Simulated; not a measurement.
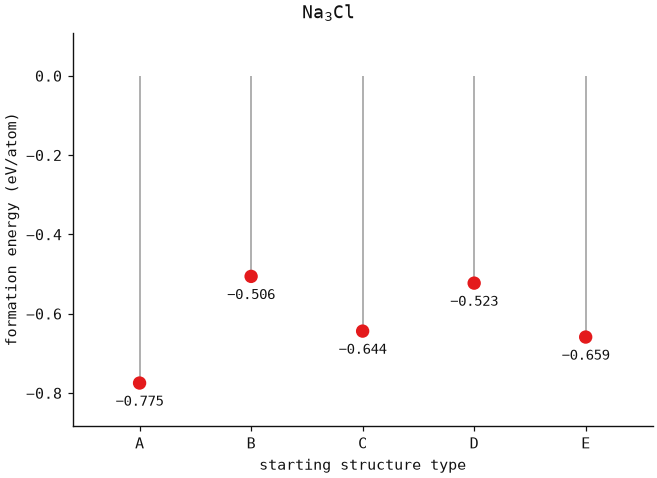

The plot gives the computed formation energy of each starting structure type for Na₃Cl. The labels are replaced by letters. In alphabetical order the cases are: A15 type; BiF3 (D0_3); Cu3Au (L1_2); ReO3 type; RuBr3 type.

How it was computed, with an electronic-structure code: a formula put on the sites of a structure type, uncorrected energy per atom over the elements' standard states (H N O F Cl as gases), plane-wave PAW DFT, cell and atoms relaxed at 0 K and 0 GPa, spin start parallel or as listed, metals to 4 meV/atom. Level: PBE, no spin polarisation.

wave cutoff 420 eV.

The names give the starting types; a cell can relax into another structure.

Which letter stands for which starting structure type?

Answer. A: RuBr3 type (−0.775 eV/atom); B: A15 type (−0.506 eV/atom); C: ReO3 type (−0.644 eV/atom); D: BiF3 (D0_3) (−0.523 eV/atom); E: Cu3Au (L1_2) (−0.659 eV/atom).

Time and hardware: 5 timed runs behind this (PBE cell relaxation; inputs of 4 to 8 atoms) took 21 to 58 s of wall time each (median 23 s), on one thread of Intel Xeon Platinum 8488C (Sapphire Rapids). The hosts were shared, so the times are rough. The program was a development build.
